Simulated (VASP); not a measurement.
## A series of single points on TiO

System: TiO (Pm-3m, 2 atoms in the cell).
Method: Kohn-Sham DFT of a periodic cell, r2SCAN, VASP PAW PBE potentials, recommended, no spin polarisation (VASP 6.6.1).

The 7 runs differ only in the geometry, by an even scaling of the cell at fixed fractional positions. The structure was built on a prototype by a generator; it need not be a known phase.

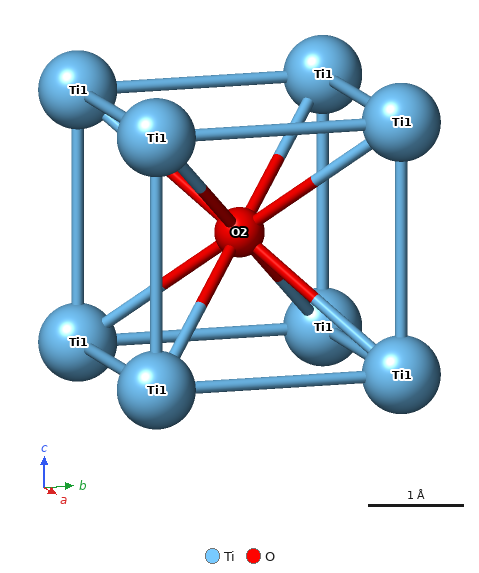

Figure 1. The structure of run 4 (ball-and-stick view of the cell of the calculation, seen slightly off an axis; atoms are numbered from 1 in the order of the input).

**INCAR of run 4**
```
SYSTEM = TiO
PREC = Accurate
ENCUT = 520
EDIFF = 1E-6
ISMEAR = -1
SIGMA = 0.05
LREAL = .False.
LASPH = .True.
NELM = 80
ALGO = Normal
ISIF = 2
LWAVE = .False.
LCHARG = .False.
METAGGA = R2SCAN
LMIXTAU = .True.
```

**KPOINTS of run 4**
```
regular mesh
0
Gamma
  10 10 10
  0 0 0
```

**POSCAR of run 4**
```
TiO
1.0
    2.7083400800      0.0000000000      0.0000000000
    0.0000000000      2.7083400800      0.0000000000
    0.0000000000      0.0000000000      2.7083400800
Ti O
1 1
Direct
    0.0000000000      0.0000000000      0.0000000000
    0.5000000000      0.5000000000      0.5000000000
```

Command:
```bash
cat potpaw_PBE.64/Ti_sv/POTCAR potpaw_PBE.64/O/POTCAR > POTCAR
mpirun -np 1 vasp_std > vasp.out
```

Run 3 has the same physical settings and fractional positions; its lattice vectors (Å) are:
```
   2.690163    0.000000    0.000000
   0.000000    2.690163    0.000000
   0.000000    0.000000    2.690163
```

**Results, with one run withheld**

| run | volume per atom (Å³) | free energy per atom, from the lowest run given (meV) | pressure (GPa) |
| --- | --- | --- | --- |
| 1 | 9.337 | 0.00 | −6.12 |
| 2 | 9.536 | 10.04 | −10.85 |
| 3 | 9.734 | ? | ? |
| 4 | 9.933 | 45.13 | −18.37 |
| 5 | 10.132 | 69.11 | −21.20 |
| 6 | 10.330 | 96.74 | −23.91 |
| 7 | 10.529 | 127.59 | −26.39 |

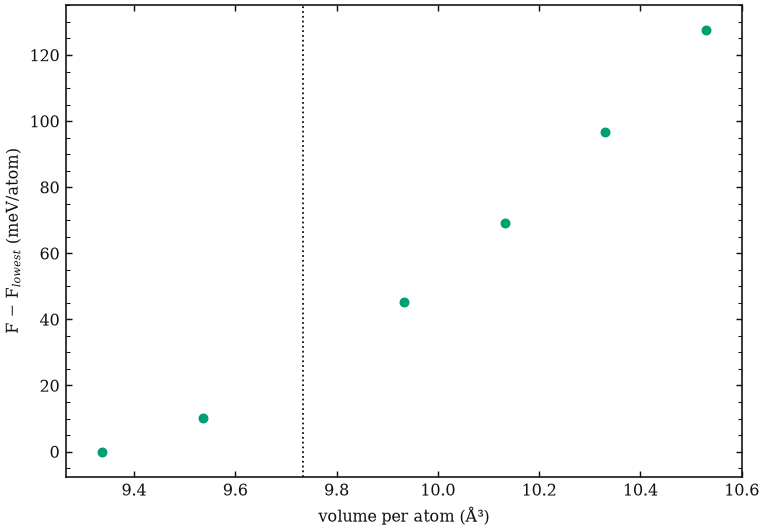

Figure 2. Free energy per atom of the runs given; the dotted line marks run 3.

Estimate the energy of run 3 from the others.

A cubic polynomial in V^(−2/3) (the Birch–Murnaghan form), fitted to the 6 runs given, misses them by at most 0.05 meV per atom. With x = V^(−2/3) − 0.21615 Å⁻², it reads F = 47.134 − 7780.8 x + 2.9049e+05 x² + 3.4403e+05 x³ (meV per atom). At run 3 it gives 25.22 meV per atom, and the run itself gives 25.27. The slope of the fit gives a pressure −dF/dV of −14.23 GPa there, and the run prints −14.79 GPa. The two needn't agree exactly: the fit is approximate, and the printed stress carries an error of its own. The fit has no minimum inside this range.

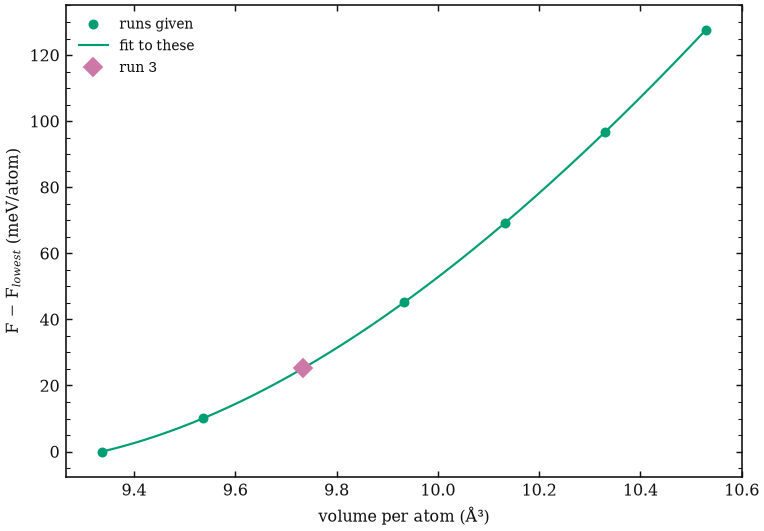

Figure 3. The fit and the withheld run.

**OSZICAR and lines of OUTCAR (run 3)**
```
N       E                     dE             d eps       ncg     rms          rms(c)
DAV:   1     0.156465914597E+03    0.15647E+03   -0.10068E+04  1464   0.175E+03
DAV:   2    -0.186429647899E+02   -0.17511E+03   -0.16800E+03  1632   0.434E+02
DAV:   3    -0.301474159473E+02   -0.11504E+02   -0.11396E+02  1746   0.117E+02
DAV:   4    -0.307403705438E+02   -0.59295E+00   -0.56854E+00  2095   0.220E+01
DAV:   5    -0.307521609878E+02   -0.11790E-01   -0.11787E-01  1714   0.278E+00    0.131E+01
DAV:   6    -0.233764879680E+02    0.73757E+01   -0.14511E+01  1926   0.576E+01    0.287E+00
DAV:   7    -0.235412177702E+02   -0.16473E+00   -0.16717E+00  1609   0.149E+01    0.291E+00
DAV:   8    -0.233812891847E+02    0.15993E+00   -0.16335E-01  1677   0.512E+00    0.197E+00
DAV:   9    -0.234002455803E+02   -0.18956E-01   -0.91304E-02  1599   0.321E+00    0.409E-01
DAV:  10    -0.233994662294E+02    0.77935E-03   -0.62435E-02  1862   0.350E+00    0.194E-01
DAV:  11    -0.233967260379E+02    0.27402E-02   -0.17836E-02  1612   0.186E+00    0.424E-02
DAV:  12    -0.233975531431E+02   -0.82711E-03   -0.44722E-03  2053   0.685E-01    0.697E-02
DAV:  13    -0.233976796902E+02   -0.12655E-03   -0.26741E-04  1743   0.147E-01    0.898E-02
DAV:  14    -0.233976198413E+02    0.59849E-04   -0.23585E-04  1721   0.127E-01    0.305E-02
DAV:  15    -0.233976222705E+02   -0.24292E-05   -0.28057E-05  1517   0.687E-02    0.178E-02
DAV:  16    -0.233976226982E+02   -0.42767E-06   -0.18294E-06  1230   0.138E-02
   1 F= -.23397623E+02 E0= -.23397496E+02  d E =-.254224E-03
[... from OUTCAR:]
  free energy    TOTEN  =       -23.39762270 eV
  energy without entropy =      -23.39736847  energy(sigma->0) =      -23.39749559
 E-fermi :  11.4638     XC(G=0): -13.6319     alpha+bet :-18.2754
  free  energy   TOTEN  =       -23.3976226982 eV
  energy  without entropy=      -23.3973684745  energy(sigma->0) =      -23.39749559
```

Wall-clock times with 2 atoms in the input: r2SCAN single point, 50 s; r2SCAN equation of state (6 runs), 49 to 62 s each. They ran on one MPI rank of Intel Xeon Platinum 8375C (Ice Lake). This isn't a like-for-like benchmark. The hosts were shared with other jobs, which can slow a run.
